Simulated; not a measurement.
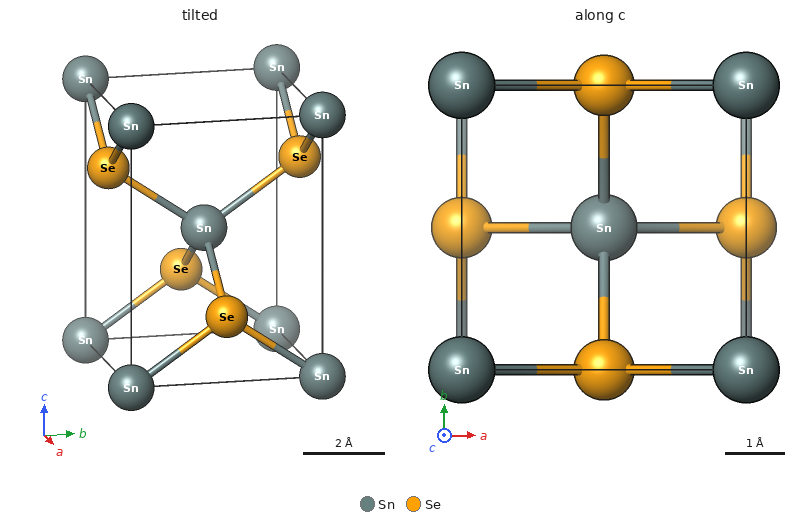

The image is a ball-and-stick drawing of a crystal, viewed slightly off an axis and along the c axis. Thin lines show the conventional unit cell, with boundary atoms drawn in all their periodic places.

SnSe, space group I-4m2 (No. 119), a = 4.902 Å, b = 4.902 Å, c = 6.728 Å, α = 90.00°, β = 90.00°, γ = 90.00°. The cell started as a structure type filled with these elements by a generator (whether the compound takes this form wasn't checked). The cell was then strained or its atoms displaced on purpose. It went into a calculation with the program.

This one geometry was computed with an electronic-structure code (DFT, plane waves, PAW) at three levels of theory: HSE06, r2SCAN and PBE. It was relaxed with r2SCAN and then strained.

> How does the band gap change with the level of theory?

PBE: a gap of 0.16 eV, indirect; r2SCAN: a gap of 0.24 eV, indirect; HSE06: a gap of 0.41 eV, indirect.

> Collect the results in a table.

| level | cutoff (eV) | k-mesh of the run's cell | gap (eV) | pressure (GPa) |
| --- | --- | --- | --- | --- |
| HSE06 | 420 | 4×4×4 | 0.41 | -1.7 |
| r2SCAN | 500 | 6×6×6 | 0.24 | -1.8 |
| PBE | 420 | 6×6×6 | 0.16 | -1.1 |

Gaps are taken on the k-mesh, the band path or extra points of each run.

Wall time of the runs with 2 atoms in the input: PBE single point, 1.9 s; r2SCAN single point, 3.8 s; HSE06 single point, 29 s. They ran on 4 threads (processor not recorded). Each time covers all that its run computed. The program was a development build.
